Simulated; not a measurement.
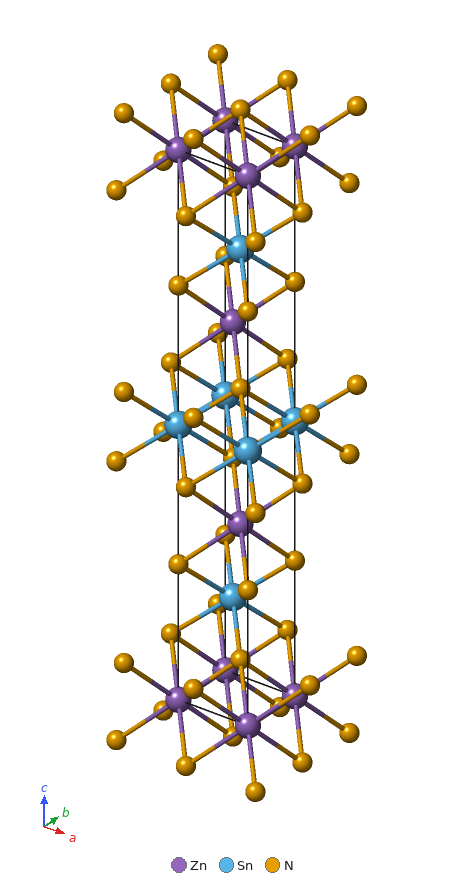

Ball-and-stick representation of a periodic structure, projected slightly off an axis. The edges of the conventional unit cell are marked. A few atoms beyond the faces are included.

ZnSnN₂, α-NaFeO₂ type, space group R-3m (No. 166), a = 3.167 Å, b = 3.167 Å, c = 15.449 Å, α = 90.00°, β = 90.00°, γ = 120.00°. The cell started as a structure type filled with these elements by a generator (whether the compound takes this form wasn't checked). Earlier steps of the study may have refined or changed the cell and positions. It was run through an electronic-structure code as a DFT input.

This one geometry was computed with an electronic-structure code (DFT, plane waves, PAW) at three levels of theory: HSE06, r2SCAN and PBE. It was relaxed beforehand with r2SCAN.

Q: Which level gives the highest pressure at this volume, and what does that say about its equilibrium volume?

A: Highest: PBE (6.5 GPa), which points to the largest equilibrium volume. Lowest, with the smallest volume: HSE06 (-1.6 GPa). Levels within 0.5 GPa of each other can't be told apart.

Q: How does the band gap change with the level of theory?

A: PBE: a gap of 0.74 eV, indirect; r2SCAN: a gap of 1.19 eV, indirect; HSE06: a gap of 1.90 eV, indirect.

Q: Collect the results in a table.

A:
| level | cutoff (eV) | k-mesh of the run's cell | gap (eV) | pressure (GPa) |
| --- | --- | --- | --- | --- |
| HSE06 | 420 | 6×6×6 | 1.90 | -1.6 |
| r2SCAN | 500 | 10×10×10 | 1.19 | 0.0 |
| PBE | 420 | 10×10×10 | 0.74 | 6.5 |

Gaps are taken on the k-mesh, the band path or extra points of each run.

Wall times with 4 atoms in the input: PBE single point, 1.3 s; r2SCAN single point, 2.7 s; HSE06 single point, 52 s. They ran on 4 threads of Intel Xeon 6975P-C (Granite Rapids). Launch command: `dft run input.yaml --threads 4 --pin off --max-ram 4608MiB --backend cpu --events-out ev --progress --plain --runs-dir out`. The times give a sense of scale, and aren't a controlled comparison. The hosts were shared, so the times are rough. The program was a development build.
